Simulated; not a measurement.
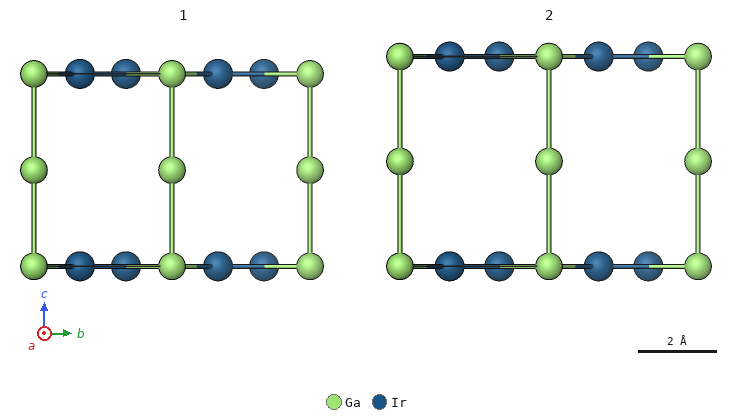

Two geometries of crystalline GaIr (a generated structure, set up in P6/mmm) (coarse preliminary run), drawn at one scale. One is the start of a relaxation, the other its converged end. A ball-and-stick model of the cell of the calculation, repeated 1 × 2 × 1 with one cell outlined, seen along the a axis.

Level of theory: DFT PBE, scalar-relativistic, plane waves, PAW. Set-up: plane-wave cutoff 420 eV; k-point mesh 6 × 6 × 4; occupations gaussian; smearing width 0.1 eV; no spin polarisation; cell and atoms relaxed; force threshold 0.04 eV/Å; at most 70 steps.

Question: Which of the two is the end point?

Answer: Structure 2 is the relaxed one. Over 5 accepted moves (7 points after the start) the energy falls by 2.017 eV per cell of the calculation. All forces vanish by symmetry, so only the cell relaxes. The pressure goes from 42.62 to 0.06 GPa. At 2 points the geometry stayed and the basis and grid were re-selected for the new cell (energy shift of 15.7 meV per cell of the calculation at most each time). No atom moves by more than 0.005 Å relative to the cell. The drawn cell changes as follows: a = b 4.102 → 4.428 Å (+8.0 %), c 4.952 → 5.398 Å (+9.0 %); the volume changes by +27.1 %. Among the contacts that change: Ga–Ga 2.476 → 2.699 Å, Ir–Ir 2.368 → 2.557 Å, Ga–Ir 2.368 → 2.557 Å. The space group stays P6/mmm (No. 191). The run took 28 s on 1 thread of Arm Neoverse V1 (shared host), peak memory 0.39 GiB.
